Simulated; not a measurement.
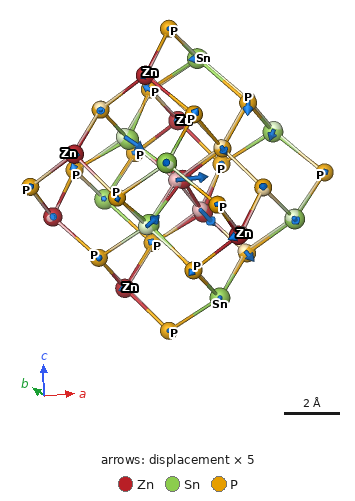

This is a relaxation of a defect cell of composition Zn₁₆Sn₁₆P₃₂. The starting structure is drawn faded, the final one solid; blue arrows show the displacements, 5 times their true length.

Style: ball-and-stick. Shown: the atoms within 5.8 Å of the atom that moves most (axes of the cell of the calculation (origin shifted)), from a free direction.

Method: DFT, PBEsol, PAW, plane waves. (plane-wave cutoff 420 eV; k-point mesh 1 × 1 × 1; mesh shifted by (0.25, 0.25, 0.25); no spin polarisation; atoms relaxed in a fixed cell; force threshold 0.03 eV/Å; at most 80 steps)

### Describe the change and its energy.

The atom that moves furthest is a Zn atom (0.27 Å roughly along [3 1 0]). Largest moves by element: Zn 0.27 Å, Sn 0.18 Å, P 0.15 Å. The cell stays as it was. Near-neighbour distances that change, for instance: P–Sn 2.477 → 2.634 Å, P–Zn 2.388 → 2.247 Å, P–Zn 2.325 → 2.464 Å, P–P 2.395 → 2.258 Å. Among the angles between lasting bonds that change: Zn–Zn–P 107.6° → 98.1°, Zn–Zn–P 112.7° → 120.6°, Zn–Sn–P 110.1° → 117.6°. The energy falls by 0.894 eV per cell of the calculation in 5 geometry steps. The largest force component goes from 1.1 to 0.026 eV/Å.

Time and hardware: the PBEsol relaxation behind this (64 atoms in its input) took 12 s on one NVIDIA GB300 GPU, with 8 threads of Arm Neoverse V2. Launch command: `dft run in.yaml --threads 8 --pin off --max-ram 118750MiB --runs-dir r --events-out ev --progress --plain --backend cuda --devices 0,`. The host was shared, so the time is rough. The program was a development build.
